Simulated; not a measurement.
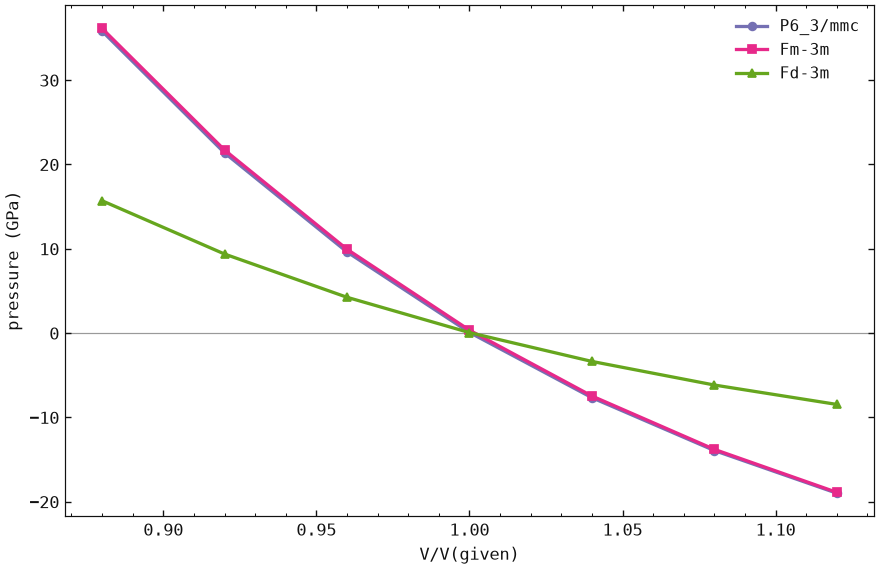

The figure shows the pressure against V/V(given), with one curve for each structure, for Mo.

How it was computed, with an electronic-structure code: plane-wave DFT, scalar-relativistic PAW made under PBE with cores redone for the functional, no dispersion; the given relaxed cell is scaled uniformly, energy at zero smearing counts from the unscaled cell, pressure at the given Fermi-Dirac smearing is positive in compression. Level: BLYP, no spin polarisation.

wave cutoff 420 eV; smearing width 0.1 eV.

Settings that differ: P6_3/mmc: k mesh 14×14×4; Fm-3m: k mesh 15×15×15; Fd-3m: k mesh 11×11×11; V(given) differs: P6_3/mmc 16.73 Å³/atom, Fm-3m 16.67 Å³/atom, Fd-3m 24.26 Å³/atom.

For P6_3/mmc: what does the pressure do across the range?

Answer. It falls from 35.80 GPa at V/V(given) 0.88 to −19.01 GPa at 1.12, and changes sign near 1.00.

For Fm-3m: how does the pressure vary with V/V(given)?

Answer. It falls from 36.12 GPa at V/V(given) 0.88 to −18.91 GPa at 1.12, and changes sign near 1.00.

Timing: 21 timed runs behind this (BLYP equation of state) took 0.59 to 6.3 s of wall time each (median 0.75 s), on 2 threads of various AMD EPYC and Arm Neoverse processors. The hosts were shared with other jobs. The program was a development build.
